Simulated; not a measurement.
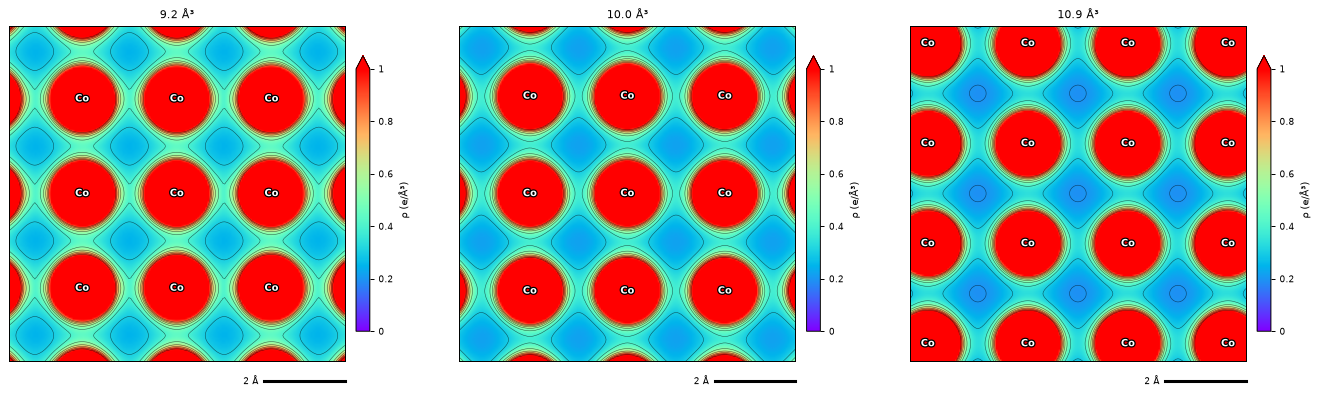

Co. The valence pseudo-density of cells scaled evenly to different volumes (given per atom above each panel), on the (101) plane of each (indices in the axes of the cell below), at one length scale and on one colour scale.

A generated structure, not necessarily the stable one; spin-polarised.

Level of theory: DFT, PBEsol, plane waves (420 eV) with PAW, scalar-relativistic.

The density is the valence pseudo-density of a PAW calculation; it isn't the true density close to the nuclei.

The largest cell:

```
CELL_PARAMETERS angstrom
0.00000 1.80166 1.80166
1.80166 0.00000 1.80166
1.80166 1.80166 0.00000
ATOMIC_POSITIONS crystal
Co 0.00000 0.00000 0.00000
```

| volume (Å³/atom) | Co–Co contact in the plane (Å) | ρ at its midpoint (e/Å³) | largest moment (μB) | 
| --- | --- | --- | --- |
| 9.19 | 2.351 | 0.411 | 1.51 | 
| 10.03 | 2.420 | 0.383 | 1.62 | 
| 10.44 | 2.453 | ? | ? | 
| 10.86 | 2.486 | 0.337 | 1.73 | 
| 11.70 | 2.548 | 0.302 | 1.76 | 

**What values belong in the row with question marks?**

Over the known rows ln ρ falls by 1.60 per Å of Co–Co distance (a least-squares line), which gives 0.355 e/Å³ at 2.453 Å; the calculation gives 0.359 e/Å³. For the largest moment, a straight line in volume between the neighbouring rows gives 1.67 μB; the calculation gives 1.67.

Time and hardware: 5 timed runs behind this needed 2.9 to 7 s of wall time each (median 3.3 s), on 2 threads (processor not recorded). The program was a development build.
